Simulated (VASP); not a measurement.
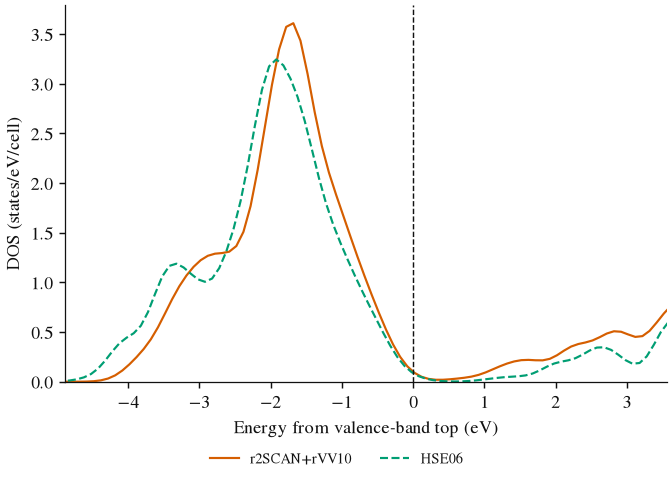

Total densities of states of rocksalt YN, space group Fm-3m (No. 225), 2 atoms in the primitive cell (cubic a = 4.887 Å), by two methods on the same cell. The DOS curves are built from the levels of the k mesh with Gaussians 0.55 eV wide, which also blur the band edges; ripples of that width can come from the mesh. Each is counted from its own valence-band top.

Q: What changes from one method to the other?

A: r2SCAN+rVV10 gives a gap of 0.56 eV and HSE06 gives a gap of 1.10 eV. In the window shown, the tallest filled peak lies at −1.7 eV in r2SCAN+rVV10 and −1.9 eV in HSE06.

Settings. r2SCAN+rVV10: r2SCAN+rVV10, VASP PAW PBE potentials, release 64 (Y_sv, N), no spin polarisation, no spin-orbit coupling, 10×10×10 k mesh, 520 eV cutoff, Gaussian smearing of 0.02 eV (VASP 6.6.1). HSE06: VASP PAW PBE potentials, release 64 (Y_sv, N), no spin polarisation, no spin-orbit coupling, 8×8×8 k mesh, 520 eV cutoff, Gaussian smearing of 0.02 eV (VASP).

Gaps are the smallest over all k points computed. The PAW data sets were made with another functional. LDA, GGA and most meta-GGA functionals understate gaps.

Run times: of two timed runs behind this (inputs of 2 atoms), the shorter took 2.6 min of wall time and the longer 63 min, on 4 MPI ranks of Intel Xeon Platinum 8259CL (Skylake/Cascade Lake). For example: HSE06 band structure, 63 min. Launch command: `mpirun -np 4 vasp_std > vasp.out`. The hosts were shared, so the times are rough.
